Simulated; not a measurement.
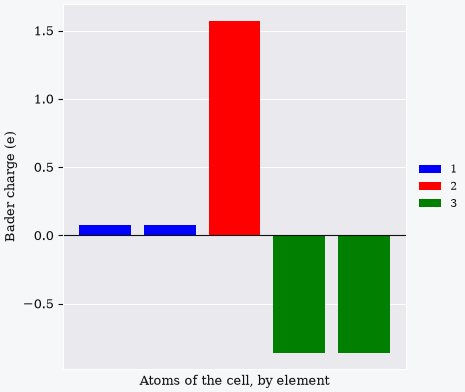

Bader charges of the atoms (positive: electrons lost).

The material is LaSi₂Ru₂, space group I4/mmm, 5 atoms in the cell, a structure borrowed from another compound.

Computed with an electronic-structure code: DFT with r2SCAN, PAW plane waves, no spin polarisation, 7×7×7 k mesh, 500 eV cutoff.

Which number is which element?

Answer. 1 is Si; 2 is La; 3 is Ru. The Bader charges are La +1.57 e, Si +0.07 e and Ru −0.86 e.

The structure was built from a prototype or by substitution, so it need not be a known phase. The atoms aren't at rest in this cell (largest force 1.4 eV/Å), so the relaxed material can differ.

Cost: the run behind this (5 atoms in its input) needed 56 s of wall time on one thread (processor not recorded). The program was a development build.
